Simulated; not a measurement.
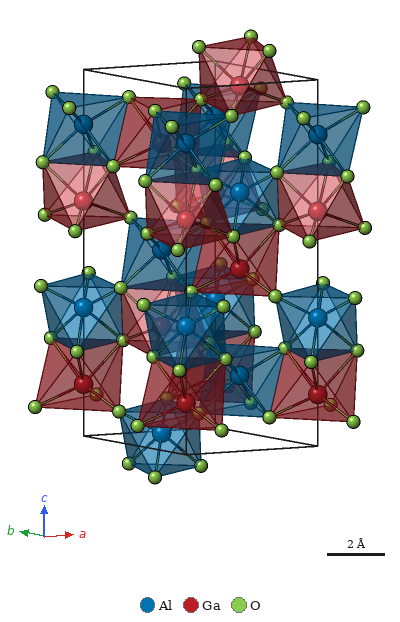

*The input geometry (polyhedral view of the cell 3 times as large as that of the calculation, set on its symmetry axes, seen at an oblique angle; polyhedra are completed across the faces of the cell).*

# AlGaO3: geometry relaxation

System: AlGaO3 (R3c, 10 atoms in the cell).
Method: DFT PBE, scalar-relativistic, plane waves, PAW, no spin polarisation.

The structure was made by a generator, so it may or may not be a known phase.

## Output
```
Engine: dft, x86_64-unknown-linux-gnu
Pseudopotentials: kind: paw
Pseudopotential: Al, paw, valence charge 3, recommended cutoff 420 eV (normal), Al.paw
Pseudopotential: Ga, paw, valence charge 13, recommended cutoff 420 eV (normal), Ga.paw
Pseudopotential: O, paw, valence charge 6, recommended cutoff 420 eV (normal), O.paw
Functional definition: PBE
  parameter kappa = 0.804
  parameter beta = 0.06672455060314922
  exchange = pbe_x(kappa = kappa, mu = beta*pi^2/3)
  correlation = pbe_c(beta = beta)
Crystal: 10 atoms, lattice volume = 93.709 Å³
Basis set: ecut = 420 eV, 1839 PW (Γ), exchange–correlation on 72×72×72 points (8 copies of the dense FFT grid, shifted against one another)
Bands: 44, of which v1, the nominal top of the filled ones, is band 34 counted from 1 (33 counted from 0)
Symmetry: 6 space group operations
Space group: R3c (ITA 161), of the structure as read, at distance tolerance 4.5e-5 Å
k-points: 32 of 216 (time reversal used)
Non-local potential: Al, projectors of the file, l = 0: 2, l = 1: 2, l = 2: 1
Non-local potential: Ga, projectors of the file, l = 0: 2, l = 1: 2, l = 2: 3, l = 3: 1
Non-local potential: O, projectors of the file, l = 0: 2, l = 1: 2, l = 2: 1
PAW form: soft (Blöchl's): semilocal exchange-correlation on the pseudo side does not see the compensation charge
PAW one-centre angular grid: Al, 110 points (default); XC on 64 Gauss nodes
PAW one-centre angular grid: Ga, 590 points (default); XC on 64 Gauss nodes
PAW one-centre angular grid: O, 110 points (default); XC on 64 Gauss nodes
Initial density: superposition of atomic densities (neutral atoms: chi_scale 0, normalization atom), corrected by the library's trained network
Initial wavefunctions: pseudopotential atomic-orbital guess
Functional: x = pbe(κ = 0.804, μ = 0.2195149727645171), c = pbe(β = 0.06672455060314922)
SCF iter   1: F=—  HF=-12054.651218 eV  |F-HF|=—  |Δ(HF+E_count)|=         —  Δρ=1.62e-3  dr2=9.68e-4  ethr=1.77e-3  ⟨swp⟩=6.6  Hψ=5996  notcnv=0  defer=7
preconditioner: auto → Resta (q_TF=auto, 2.586 Å⁻¹)  ε∞=4.1  [insulator: Δε(μ)=3.647 eV  Ē_g=17.823 eV  σ=0.020 eV  W_gap=1.00  n_scr=26 (ndim 8)  ℏωp=31.6 eV  f_vac=0.002  D(μ)=0.00/eV (n_scr^D=0)  ε∞_Penn≈4.1]
SCF iter   2: F=—  HF=-12054.652974 eV  |F-HF|=—  |Δ(HF+E_count)|=   1.76e-3  Δρ=7.99e-4  dr2=1.47e-4  ethr=1.42e-6  ⟨swp⟩=2.1  Hψ=2905  notcnv=0  defer=116
SCF iter   3: F=—  HF=-12054.653437 eV  |F-HF|=—  |Δ(HF+E_count)|=   4.63e-4  Δρ=3.38e-4  dr2=3.67e-5  ethr=2.17e-7  ⟨swp⟩=2.1  Hψ=2098  notcnv=0  defer=116
SCF iter   4: F=—  HF=-12054.653561 eV  |F-HF|=—  |Δ(HF+E_count)|=   1.24e-4  Δρ=6.57e-5  dr2=2.17e-6  ethr=5.39e-8  ⟨swp⟩=2.0  Hψ=2312  notcnv=0  defer=116
SCF iter   5: F=—  HF=-12054.653566 eV  |F-HF|=—  |Δ(HF+E_count)|=   4.69e-6  Δρ=2.48e-5  dr2=4.17e-7  ethr=3.18e-9  ⟨swp⟩=2.0  Hψ=2242  notcnv=0  defer=116
SCF iter   6: F=-12054.653567 eV  HF=-12054.653567 eV  |F-HF|=1.25e-8  |Δ(HF+E_count)|=   8.71e-7  Δρ=5.37e-6  dr2=2.38e-8  ethr=1.47e-10  ⟨swp⟩=13.8  Hψ=10533  notcnv=0
SCF 1 converged in 6 iterations: F = -12054.653567 eV  dr2 = 2.38e-8
  greatest PAW one-centre occupation: 0.998 electrons in one spin orbital (limit 2), on the Ga atom at site 2 (counted from 0), in its partial waves of l = 2
relax step   1: F+E_penalty+E_count = -12054.65356674 eV  Δ(F+E_penalty+E_count) = +0.000e0 eV  max|allowed force component| = 4.779e-3 eV/Å  Δτ_max = 0.0000 Å  P = -0.011 GPa  Ω = 93.709 Å³  (6 SCF iters, dr2 threshold 1.00e-7 eV, accepted)
Initial density: handed on by an earlier stage of this run
Initial wavefunctions: pseudopotential atomic-orbital guess (no wavefunctions were taken with the density)
iter 1 solved again at ethr=1.55e-8 eV; its pass at ethr=3.10e-3 eV (dr2=1.06e-5 eV) is discarded
SCF iter   1: F=—  HF=-12054.653539 eV  |F-HF|=—  |Δ(HF+E_count)|=         —  Δρ=5.49e-6  dr2=2.50e-8  ethr=1.55e-8  ⟨swp⟩=3.8  Hψ=10344  notcnv=0
preconditioner: auto → Resta (q_TF=auto, 2.586 Å⁻¹)  ε∞=4.2  [insulator: Δε(μ)=3.657 eV  Ē_g=17.822 eV  σ=0.020 eV  W_gap=1.00  n_scr=26 (ndim 8)  ℏωp=31.6 eV  f_vac=0.003  D(μ)=0.00/eV (n_scr^D=0)  ε∞_Penn≈4.2]
SCF iter   2: F=—  HF=-12054.653567 eV  |F-HF|=—  |Δ(HF+E_count)|=   2.75e-5  Δρ=2.85e-6  dr2=9.78e-9  ethr=3.68e-11  ⟨swp⟩=2.0  Hψ=2488  notcnv=0
SCF iter   3: F=—  HF=-12054.653567 eV  |F-HF|=—  |Δ(HF+E_count)|=   8.31e-9  Δρ=1.57e-6  dr2=2.24e-9  ethr=1.44e-11  ⟨swp⟩=3.0  Hψ=2876  notcnv=0
SCF iter   4: F=-12054.653567 eV  HF=-12054.653567 eV  |F-HF|=7.28e-12  |Δ(HF+E_count)|=   1.53e-9  Δρ=3.72e-7  dr2=7.94e-11  ethr=1.00e-12  ⟨swp⟩=5.4  Hψ=7422  notcnv=0
SCF 2 converged in 4 iterations: F = -12054.653567 eV  dr2 = 7.94e-11
relax step   2: F+E_penalty+E_count = -12054.65356675 eV  Δ(F+E_penalty+E_count) = -5.686e-9 eV  max|allowed force component| = 4.753e-3 eV/Å  Δτ_max = 0.0000 Å  P = -0.011 GPa  Ω = 93.709 Å³  stress off target by 4.00e-2 GPa  SCF on the basis re-selected at this cell (its energy is not comparable with the rows above)  (4 SCF iters)
```

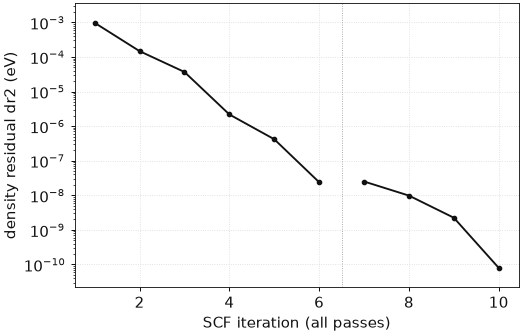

*Convergence of the self-consistent field: density residual dr2 against the SCF iteration. The dotted lines part the SCF passes of the relaxation: geometry steps, rejected trials and re-solves on a re-selected basis.*

The passes take 6 and 4 iterations.

```
basis re-selected at this cell: Δ(F+E_penalty+E_count) = -5.686e-9 eV, ΔP = -0.000 GPa vs the last step (what re-selecting the basis moved, of the pressure what is left beyond the Pulay correction that the steps carried, after the strain that the cell walked since its last selection, with what the two solves' SCF thresholds leave and, on support functions, any second-order correction that the steps lacked; it is no measure of the basis error at this ecutwfc). This SCF's stress stands 4.00e-2 GPa from its target on what of the cell is left free (relax.cell.stress_tol is 5.00e-2 GPa) and its largest allowed force component is 4.75e-3 eV/Å (relax.f_tol is 1.00e-2 eV/Å): within both
SCF converged after 4 iterations
Free energy (F): -12054.653567 eV
Harris-Foulkes:  -12054.653567 eV  (|F-HF|=7.28e-12)
Internal energy: -12054.653567 eV  (E = F + TS)
E sigma→0 (E₀):  -12054.653567 eV
Fermi energy:    9.976044 eV
--- Per-component energies (eV) ---
  E_band       = 3.640376
  E_kinetic    = 1347.422506
  E_local      = -5693.649930  (includes V_loc(G=0)·N_el)
  E_nonlocal   = 1172.653632
  E_hartree    = 2500.047025
  E_xc         = -661.852899
  E_vxc        = -742.287475  (∫ρ·V_xc dr)
  E_paw        = -5882.859553  (= ΣΔE_a)
  E_vpaw       = -1080.606859  (= ΣTr[D̂ρ^β])
  E_aug_tail   = 0.014705  (compensation charges beyond the density's cutoff)
  E_ewald      = -4836.429052
  E_smearing   = -0.000000  (= −TS)
  E_closure    = 0.000000  (closes the sum)
  Σ components = -12054.653567   (vs F -12054.653567, Δ=0.00e0)
--- Forces (eV/Å), atoms counted from 1 ---
  atom   1  Al     0.00000000    -0.00000000    -0.00049644
  atom   2  Al    -0.00000000     0.00000000    -0.00049644
  atom   3  Ga    -0.00000000     0.00000000     0.00475355
  atom   4  Ga     0.00000000     0.00000000     0.00475355
  atom   5  O     -0.00039340    -0.00184523    -0.00141889
  atom   6  O     -0.00140132     0.00126331    -0.00141889
  atom   7  O      0.00179472     0.00058192    -0.00141889
  atom   8  O     -0.00179472     0.00058192    -0.00141889
  atom   9  O      0.00140132     0.00126331    -0.00141889
  atom  10  O      0.00039340    -0.00184523    -0.00141889
  max |Σ_I F_I| component: 8.61e-7 eV/Å
--- Stress (GPa, compression-positive) ---
        0.003670      -0.000000      -0.000000
       -0.000000       0.003670      -0.000000
       -0.000000      -0.000000      -0.039992
  P = ⅓ Tr σ = -0.0109 GPa (-0.109 kbar)
--- Band table (eV; the first three rows and the last of 32) ---
  k-point 0: bands = ["-10.7409", "-8.7123", "-8.6893", "-8.6893", "-8.3235", "-8.3235", "-4.5012", "-4.5012", "-4.3827", "-4.3399", "-4.3399", "-4.3095", "-4.2979", "-4.2979", "-3.7847", "-3.7847", "1.1909", "2.1524", "2.8794", "2.8794", "3.9014", "4.2426", "4.2426", "4.7190", "4.8462", "6.7083", "6.7083", "7.4041", "7.4041", "7.7397", "7.7397", "7.9456", "8.0596", "8.0596", "11.8046", "14.9314", "16.8032", "18.2014", "18.6255", "18.6255", "19.3625", "19.7594", "19.7594", "19.9197"]
  k-point 1: bands = ["-10.6134", "-8.8335", "-8.6809", "-8.6807", "-8.3801", "-8.3599", "-4.5049", "-4.4847", "-4.3919", "-4.3435", "-4.3204", "-4.3146", "-4.2949", "-4.2671", "-3.8538", "-3.8295", "1.3060", "2.0625", "2.5955", "3.4162", "3.5346", "4.1169", "4.8339", "5.2198", "5.4133", "6.3236", "6.6091", "7.0694", "7.2420", "7.3549", "7.5619", "7.8060", "8.0280", "8.0882", "12.4635", "15.1300", "16.6395", "17.7631", "18.4930", "18.7222", "19.4837", "19.4840", "20.0981", "20.2387"]
  k-point 2: bands = ["-10.2546", "-9.2101", "-8.6544", "-8.6458", "-8.4797", "-8.4456", "-4.4963", "-4.4476", "-4.4116", "-4.3494", "-4.3383", "-4.3254", "-4.2345", "-4.1864", "-3.9982", "-3.9432", "1.5426", "2.1256", "2.3513", "3.4379", "4.0825", "4.6142", "5.0831", "5.7246", "5.8258", "5.9076", "6.4385", "6.4776", "6.9293", "6.9738", "7.4567", "7.6158", "7.9246", "8.0224", "13.6003", "15.0575", "16.5093", "17.4994", "18.1837", "18.2793", "19.4661", "19.5221", "20.3712", "20.5271"]
  k-point 31: bands = ["-9.8524", "-9.8524", "-8.5205", "-8.5205", "-8.5205", "-8.5205", "-4.3833", "-4.3833", "-4.3833", "-4.3833", "-4.3705", "-4.3705", "-4.1018", "-4.1018", "-4.1018", "-4.1018", "2.3317", "2.3317", "3.9933", "3.9933", "4.0507", "4.0507", "4.0507", "4.0507", "5.8278", "5.8278", "6.4023", "6.4023", "6.4023", "6.4023", "7.8359", "7.8359", "7.8359", "7.8359", "14.3773", "14.3773", "17.0737", "17.0737", "19.1067", "19.1067", "19.8535", "19.8535", "19.8535", "19.8535"]
--- Relaxed structure (1 steps of the walk, 1 accepted, 1 SCFs on fresh bases) ---
  F+E_penalty+E_count = -12054.65356675 eV   max|allowed force component| = 4.753e-3 eV/Å   (the final SCF, on the basis selected at the relaxed cell)
  cell:  # Å, volume = 93.7094 Å³
    - [2.4667299348717475, 1.4241671919163115, 4.4457947352]
    - [-2.4667299348717475, 1.4241671919163115, 4.4457947352]
    - [0.0, -2.848334383832623, 4.4457947352]
  atoms:
    - { symbol: Al, position: [0.3505267743000001, 0.3505267743000001, 0.3505267743000001] }
    - { symbol: Al, position: [0.8505267743000002, 0.8505267743000002, 0.8505267743000002] }
    - { symbol: Ga, position: [0.1411272099, 0.1411272099, 0.1411272099] }
    - { symbol: Ga, position: [0.6411272099000002, 0.6411272099000002, 0.6411272099000002] }
    - { symbol: O, position: [0.23346744200000003, 0.5665118490000001, 0.9583667248000002] }
    - { symbol: O, position: [0.5665118490000001, 0.9583667248000002, 0.23346744200000003] }
    - { symbol: O, position: [0.9583667248000002, 0.23346744200000003, 0.5665118490000001] }
    - { symbol: O, position: [0.733467442, 0.45836672480000007, 0.06651184900000001] }
    - { symbol: O, position: [0.45836672480000007, 0.06651184900000001, 0.733467442] }
    - { symbol: O, position: [0.06651184900000001, 0.733467442, 0.4583667248000001] }
```

## Trajectory as extended XYZ (Å, eV, eV/Å), 2 frames, from step=1 to step=2
```
10
Lattice="2.4667 1.4242 4.4458 -2.4667 1.4242 4.4458 0.0000 -2.8483 4.4458" Properties=species:S:1:pos:R:3:forces:R:3 step=1 energy=-12054.65357 pressure_GPa=-0.01
Al    0.0000    0.0000    4.6751    0.0000   0.0000  -0.0005
Al    0.0000    0.0000   11.3438    0.0000   0.0000  -0.0005
Ga    0.0000    0.0000    1.8823    0.0000   0.0000   0.0048
Ga    0.0000    0.0000    8.5510    0.0000   0.0000   0.0048
O    -0.8215   -1.5904    7.8172   -0.0004  -0.0019  -0.0014
O    -0.9666    1.5067    7.8172   -0.0014   0.0013  -0.0014
O     1.7881    0.0838    7.8172    0.0018   0.0006  -0.0014
O     0.6786    1.5079    5.5943   -0.0018   0.0006  -0.0014
O     0.9666   -1.3416    5.5943    0.0014   0.0013  -0.0014
O    -1.6452   -0.1663    5.5943    0.0004  -0.0019  -0.0014
10
Lattice="2.4667 1.4242 4.4458 -2.4667 1.4242 4.4458 0.0000 -2.8483 4.4458" Properties=species:S:1:pos:R:3:forces:R:3 step=2 energy=-12054.65357 pressure_GPa=-0.01
Al    0.0000    0.0000    4.6751    0.0000   0.0000  -0.0005
Al    0.0000    0.0000   11.3438    0.0000   0.0000  -0.0005
Ga    0.0000    0.0000    1.8823    0.0000   0.0000   0.0048
Ga    0.0000    0.0000    8.5510    0.0000   0.0000   0.0048
O    -0.8215   -1.5904    7.8172   -0.0004  -0.0018  -0.0014
O    -0.9666    1.5067    7.8172   -0.0014   0.0013  -0.0014
O     1.7881    0.0838    7.8172    0.0018   0.0006  -0.0014
O     0.6786    1.5079    5.5943   -0.0018   0.0006  -0.0014
O     0.9666   -1.3416    5.5943    0.0014   0.0013  -0.0014
O    -1.6452   -0.1663    5.5943    0.0004  -0.0018  -0.0014
```

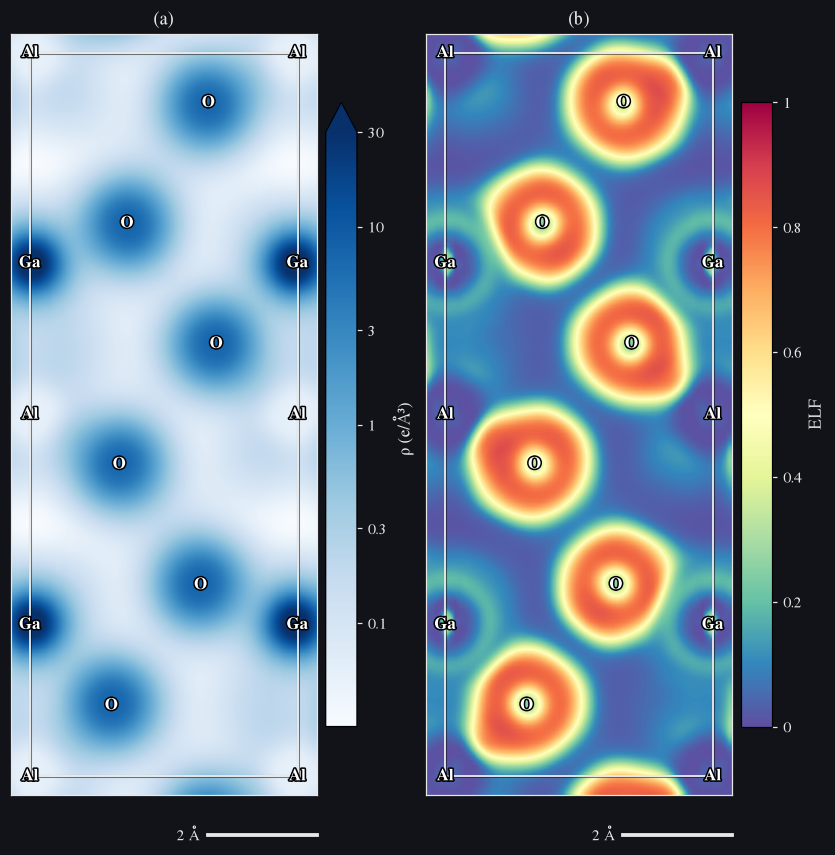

*(a) valence charge density (pseudo); (b) ELF on the (100) plane of the conventional cell.*

Atoms in the plane: Al, Ga and O. Al–O (1.89 Å): ρ is about 0.6 e/Å³ halfway; the ELF is about 0.80 at the midpoint. Ga–O (1.93 Å): the density is about 0.69 e/Å³ at the midpoint; the ELF is about 0.35 at the midpoint. Al–O (1.99 Å): ρ is about 0.5 e/Å³ halfway; the ELF is about 0.75 at the midpoint. Ga–O (2.12 Å): the density is about 0.46 e/Å³ at the midpoint; the ELF is about 0.25 at the midpoint. Away from the nuclei the density in this plane falls to 0.03 e/Å³ at its lowest. The fields are those of the smooth PAW valence density.

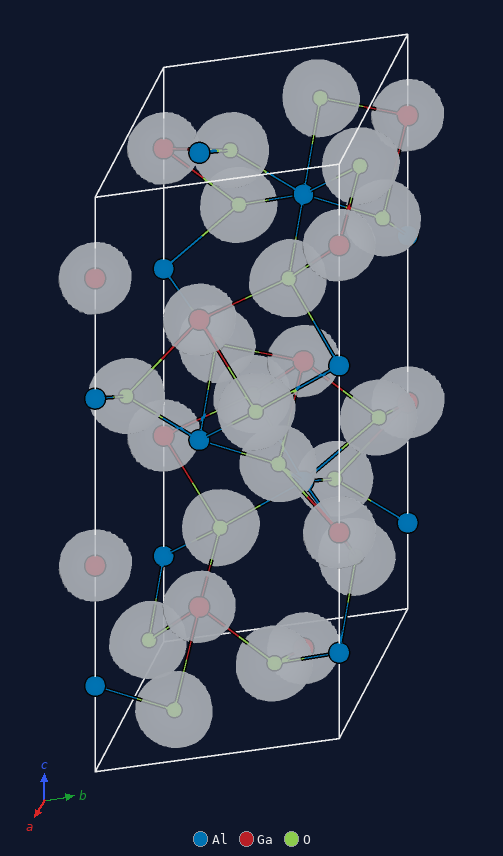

*Isosurface of the valence pseudo-density at 1 e/Å³ (grey), seen at an oblique angle. Sticks mark near contacts. The outline is the cell set on symmetry axes.*

At this value the density breaks into separate islands; it holds about 70 % of the electrons treated as valence (semicore included). It is pinched off along the Al–O (1.89 Å), Ga–O (1.93 Å), Al–O (1.99 Å) and Ga–O (2.12 Å) contacts. On the grid the lowest density along these lines, outside the cores, is 0.48 e/Å³ (Al–O, 1.89 Å), 0.67 e/Å³ (Ga–O, 1.93 Å), 0.4 e/Å³ (Al–O, 1.99 Å) and 0.45 e/Å³ (Ga–O, 2.12 Å).

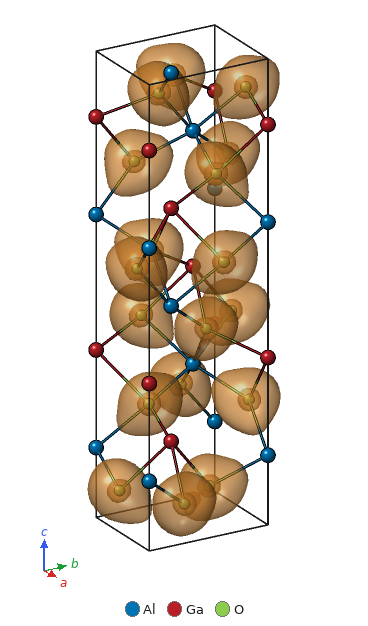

*Isosurface of the ELF at 0.65 (orange), seen slightly off an axis. Core shells and regions of very low density are left out. Sticks mark near contacts. The outline is the cell set on symmetry axes.*

Along the contacts the grid gives the following. Al–O (1.89 Å): the ELF is about 0.80 at the midpoint. Ga–O (1.93 Å): the ELF is about 0.35 at the midpoint.

The run was set up as follows.

## Input
```yaml
crystal:
  lattice:
    - [2.4667299349, 1.4241671919, 4.4457947352]
    - [-2.4667299349, 1.4241671919, 4.4457947352]
    - [0.0, -2.8483343838, 4.4457947352]
  atoms:
    - { symbol: Al, position: [0.3505267743, 0.3505267743, 0.3505267743] }
    - { symbol: Al, position: [0.8505267743, 0.8505267743, 0.8505267743] }
    - { symbol: Ga, position: [0.1411272099, 0.1411272099, 0.1411272099] }
    - { symbol: Ga, position: [0.6411272099, 0.6411272099, 0.6411272099] }
    - { symbol: O, position: [0.233467442, 0.566511849, 0.9583667248] }
    - { symbol: O, position: [0.566511849, 0.9583667248, 0.233467442] }
    - { symbol: O, position: [0.9583667248, 0.233467442, 0.566511849] }
    - { symbol: O, position: [0.733467442, 0.4583667248, 0.066511849] }
    - { symbol: O, position: [0.4583667248, 0.066511849, 0.733467442] }
    - { symbol: O, position: [0.066511849, 0.733467442, 0.4583667248] }
basis:
  ecutwfc: 420
kpoints:
  mp_grid: { grid: [6, 6, 6] }
hamiltonian:
  xc: pbe
scf:
  occupations: { method: gaussian, width: 0.02 }
output:
  forces: true
  stress: true
  eigenvalues: true
  write_density: true
  write_potential: true
  elf: true
  volumetric_format: npy
relax:
  adjacent_minimum: "off"
  f_tol: 0.01
  max_steps: 80
  cell: { stress_tol: 0.05 }
```

Launch command:
```bash
dft run input.yaml --threads 1 --pin off --max-ram 2560MiB --backend cpu --events-out ev --progress --plain --runs-dir out
```

## Results in brief

| quantity | value |
| --- | --- |
| outcome | converged |
| space group (tolerance 0.01 Å) | R3c (161) |
| electrons treated | 68 |
| free energy | −12054.6536 eV |
| Fermi energy | 9.976 eV |
| gap on the k-point mesh | 3.66 eV |
| pressure | −0.01 GPa |
| final volume | 93.71 Å³ |
| largest force (length of the vector) at the end | 0.005 eV/Å |
| final cell | a = 5.280 Å, b = 5.280 Å, c = 5.280 Å, α = 55.70°, β = 55.70°, γ = 55.70° |
| hardware | 1 thread of Intel Xeon @ 2.50GHz (Skylake/Cascade Lake), 64 GiB of memory available, shared host |
| wall time | 27 s |
| peak memory | 0.46 GiB |
